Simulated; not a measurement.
System: YbAg, space group Pm-3m (No. 221) (cell built by us, not taken from a database).

Structure:
```cif
data_structure
_symmetry_space_group_name_H-M 'P 1'
_symmetry_Int_Tables_number 1
_cell_length_a 3.5750
_cell_length_b 3.5750
_cell_length_c 3.5750
_cell_angle_alpha 90.000
_cell_angle_beta 90.000
_cell_angle_gamma 90.000
_cell_volume 45.69
loop_
_atom_site_label
_atom_site_type_symbol
_atom_site_fract_x
_atom_site_fract_y
_atom_site_fract_z
_atom_site_occupancy
Yb1 Yb 0.00000 0.00000 0.00000 1
Ag1 Ag 0.50000 0.50000 0.50000 1
```

Computed with an electronic-structure code: plane-wave density functional theory, PAW datasets, Methfessel-Paxton smearing 0.2 eV: resistivity and Hall coefficient from the Boltzmann equation with scattering by harmonic phonons alone, displaced supercell. Level: PBEsol, no spin polarisation.

```tsv
setting	value
PAW set	soft_2
wave cutoff	420 eV
k mesh	10×10×10
supercell	(2, 2, 2)
fine mesh	20×20×20
```

The resistivity zz equals the resistivity xx.

Describe the result: the resistivity xx against temperature. The temperature takes the values 50, 100, 200, 300, 500 K.

The resistivity xx rises from 1.0 μΩ·cm at temperature 50 K to 15.4 μΩ·cm at 500 K. The transport lambda xx is 0.197. The transport lambda zz is 0.197. The plasma energy xx is 4.85 eV.

| temperature (K) | resistivity xx (μΩ·cm) |
| --- | --- |
| 50 | 1.0 |
| 100 | 2.7 |
| 200 | 5.9 |
| 300 | 9.0 |
| 500 | 15.4 |

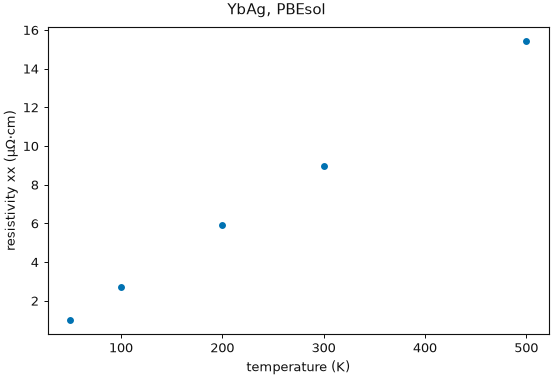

Note: 4f levels without a Hubbard U lie too near the Fermi level; no spin-orbit coupling, which matters for these elements; not converged in the fine mesh; small supercell, couplings not converged in it.

Cost: the PBEsol phonon run behind this needed 4.7 min of wall time on 8 threads of Arm Neoverse V2, with a peak memory of 8.4 GiB. Command: `dft run input.yaml --threads 8 --pin off --max-ram 15360MiB --backend cpu --events-out ev --progress --plain --runs-dir out`. The host was shared, and the program was a development build.
